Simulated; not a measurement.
System: ZnWO₄, space group F-43m (No. 216) (cell built by us, not taken from a database).

Input of the run:
```
crystal:
  lattice:
    - [0.0, 4.2976613961, 4.2976613961]
    - [4.2976613961, 0.0, 4.2976613961]
    - [4.2976613961, 4.2976613961, 0.0]
  atoms:
    - { symbol: Zn, position: [0.75, 0.75, 0.75] }
    - { symbol: W, position: [0.0, 0.0, 0.0] }
    - { symbol: O, position: [0.35928613, 0.8802379567, 0.8802379567] }
    - { symbol: O, position: [0.8802379567, 0.8802379567, 0.8802379567] }
    - { symbol: O, position: [0.8802379567, 0.8802379567, 0.35928613] }
    - { symbol: O, position: [0.8802379567, 0.35928613, 0.8802379567] }
basis:
  ecutwfc: 420
kpoints:
  mp_grid: { grid: [6, 6, 6] }
hamiltonian:
  xc: pbe
scf:
  occupations: { method: fixed }
output:
  eigenvalues: true
phonons:
  method: dfpt
  dielectric: true
  rigid_motions: translations
  eigenvectors: true
  qmesh: [2, 2, 2]
  temperatures: { t_max: 1000, t_step: 100 }
  qpath:
    path:
      - [[0.0, 0.0, 0.0], [-0.5, -0.5, 0.0], [-0.375, -0.375, 0.25]]
      - [[-0.375, 0.0, 0.375], [0.0, 0.0, 0.0], [0.0, 0.0, 0.5], [-0.5, -0.25, 0.25], [-0.5, -0.5, 0.0]]
    npoints: 8
```

Launched with:
```bash
dft run input.yaml --threads 1 --pin off --max-ram 2560MiB --backend cpu --events-out ev --progress --plain --runs-dir out
```

Computed with an electronic-structure code: harmonic phonon frequencies at the irreducible points of a q mesh with atoms at rest in the given cell, q in fractions of the reciprocal cell vectors, no long-range term at q = 0, imaginary frequencies are negative, the first points where there are many; plane waves with PAW datasets. Level: PBE, no spin polarisation.

wave cutoff 420 eV; k mesh 6×6×6; occupations fixed; pressure 0 GPa; phonon method linear response; q mesh 2×2×2.

Predict the phonon frequencies at several wave vectors (in fractions of the reciprocal vectors of the given cell).

No frequency is imaginary, so the structure is stable to these displacements at the wave vectors computed. The highest mode among the wave vectors computed lies at 1010.6 cm⁻¹, at (0 0 0) (at the zone centre itself the field of polar modes is left out).

| at | frequency (cm⁻¹) |
| --- | --- |
| (0 0 0) | 0.0 |
| (0 0 0) | 0.0 |
| (0 0 0) | 0.0 |
| (0 0 0) | 26.9 |
| (0 0 0) | 26.9 |
| (0 0 0) | 26.9 |
| (0 0 0) | 212.6 |
| (0 0 0) | 212.6 |
| (0 0 0) | 212.6 |
| (0 0 0) | 286.9 |
| (0 0 0) | 286.9 |
| (0 0 0) | 301.8 |
| (0 0 0) | 301.8 |
| (0 0 0) | 301.8 |
| (0 0 0) | 868.1 |
| (0 0 0) | 868.1 |
| (0 0 0) | 868.1 |
| (0 0 0) | 1010.6 |
| (0 0 −0.5) | 8.9 |
| (0 0 −0.5) | 8.9 |
| (0 0 −0.5) | 27.1 |
| (0 0 −0.5) | 117.1 |
| (0 0 −0.5) | 117.1 |
| (0 0 −0.5) | 124.8 |
| (0 0 −0.5) | 206.3 |
| (0 0 −0.5) | 209.2 |
| (0 0 −0.5) | 209.2 |
| (0 0 −0.5) | 275.1 |
| (0 0 −0.5) | 275.1 |
| (0 0 −0.5) | 296.2 |
| (0 0 −0.5) | 296.2 |
| (0 0 −0.5) | 313.0 |
| (0 0 −0.5) | 867.5 |
| (0 0 −0.5) | 867.5 |
| (0 0 −0.5) | 964.5 |
| (0 0 −0.5) | 1004.2 |
| (0 −0.5 −0.5) | 14.4 |
| (0 −0.5 −0.5) | 14.4 |
| (0 −0.5 −0.5) | 113.4 |
| (0 −0.5 −0.5) | 117.5 |
| (0 −0.5 −0.5) | 117.5 |
| (0 −0.5 −0.5) | 127.4 |
| (0 −0.5 −0.5) | 207.0 |
| (0 −0.5 −0.5) | 207.0 |
| (0 −0.5 −0.5) | 209.0 |
| (0 −0.5 −0.5) | 270.3 |
| (0 −0.5 −0.5) | 282.6 |
| (0 −0.5 −0.5) | 282.6 |
| (0 −0.5 −0.5) | 299.6 |
| (0 −0.5 −0.5) | 302.0 |
| (0 −0.5 −0.5) | 867.9 |
| (0 −0.5 −0.5) | 867.9 |
| (0 −0.5 −0.5) | 975.9 |
| (0 −0.5 −0.5) | 999.0 |

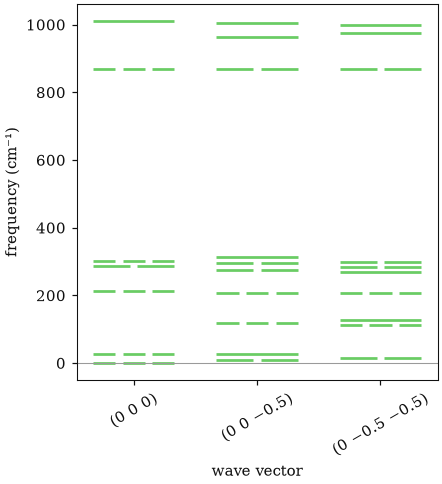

Imaginary frequencies are drawn as negative.

Run time: the PBE phonon run behind this took 6.7 min on one thread of Intel Xeon 6975P-C (Granite Rapids), with a peak memory of 1.6 GiB. The host was shared with other jobs. The program was a development build.
